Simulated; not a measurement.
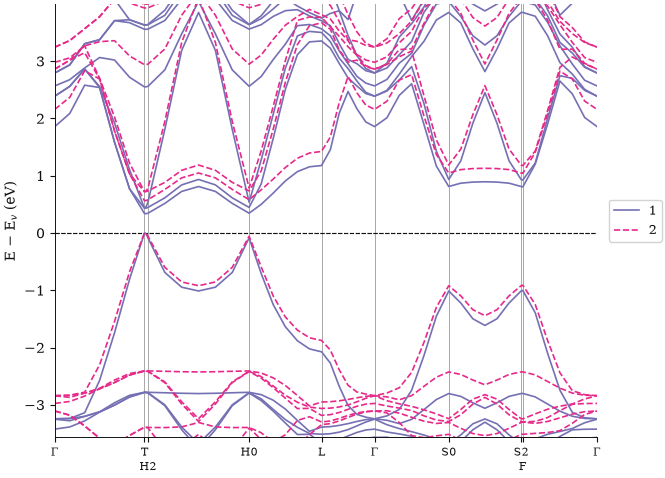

Band structures of CsSnI3, space group R3m (No. 160), 5 atoms in the cell, in two conditions, on a common k axis. Each is counted from its own valence-band top. DFT with r2SCAN, PAW plane waves, no spin polarisation.

### Which set of bands belongs to which condition: 43.53 Å³ per atom or 46.41 Å³ per atom?

1: 43.53 Å³ per atom; 2: 46.41 Å³ per atom. At 43.53 Å³ per atom the gap along the path is 0.34 eV, direct; at 46.41 Å³ per atom the gap along the path is 0.56 eV, direct.

The top valence band spans 3.2 eV in the first set and 2.8 eV in the second.

The structure was built from a prototype or by substitution, so it need not be a known phase. The atoms aren't at rest in this cell (largest force 1.3 eV/Å), so the relaxed material can differ. Spin-orbit coupling is left out, which matters for I.

Cost: of two timed runs behind this (inputs of 5 atoms), the shorter took 56 s of wall time and the longer 63 s, on one thread (processor not recorded). The program was a development build.
